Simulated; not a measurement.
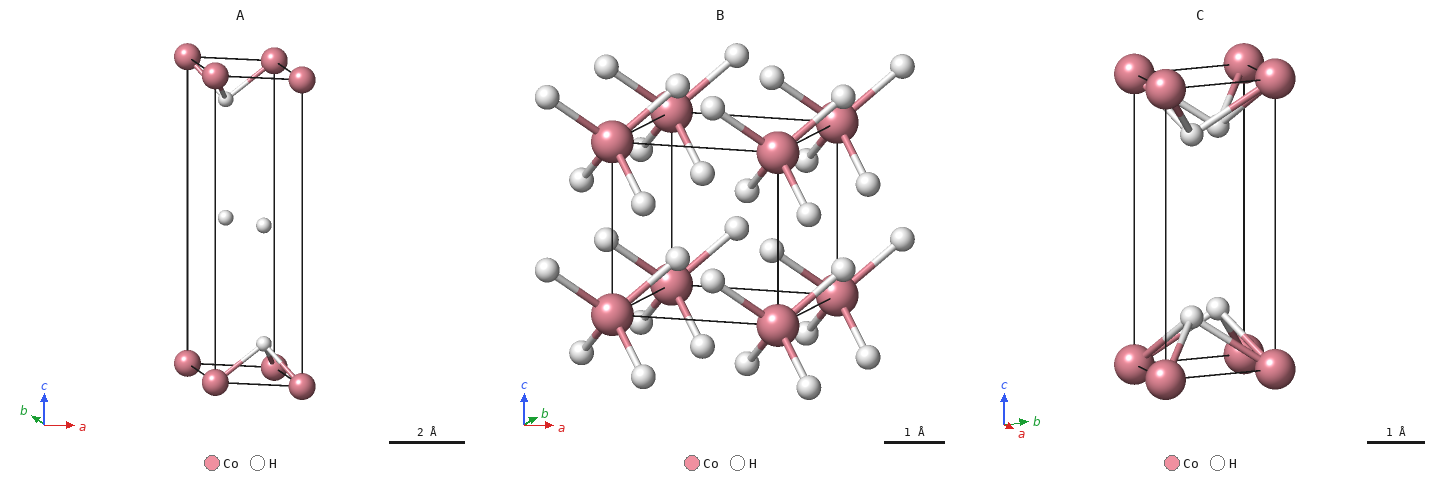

Three structures of CoH4, each relaxed to rest (conventional cells in solid outline, small ones repeated, each panel with its own scale). Method: DFT PBE, scalar-relativistic, plane waves, PAW, without spin polarisation (spin-restricted runs, not always the ground states).

**What are the structures shown?**

A: 5 atoms a cell on a primitive hexagonal lattice, P-3m1; B: 5 atoms a cell on a primitive cubic lattice, P-43m; C: 5 atoms a cell on a primitive hexagonal lattice, P6/mmm.

**Which of these is lowest in energy, and how far above it do the others lie?**

A, then C (+42 meV/atom) and B (+263 meV/atom), energies at zero smearing.

**Collect the results in a table.**

| panel | structure | E − E(lowest) (meV/atom) | volume (Å³/atom) | gap (eV) |
| --- | --- | --- | --- | --- |
| A | P-3m1 | 0 | 8.3 | metal |
| C | P6/mmm | 42 | 6.3 | metal |
| B | P-43m | 263 | 5.3 | metal |

Some of these may be structure types tried for this composition rather than known phases, and the most stable form need not be among them. Gaps are taken on the k-mesh, the band path or extra points of each run.

Cost: 3 timed runs behind this (PBE cell relaxation; inputs of 5 atoms) took 11 to 14 s of wall time each, on one thread of Arm Neoverse V2. Launch command of the longest: `dft run input.yaml --threads 1 --pin off --max-ram 2560MiB --backend cpu --events-out ev --progress --plain --runs-dir out`. The hosts were shared, and the program was a development build.
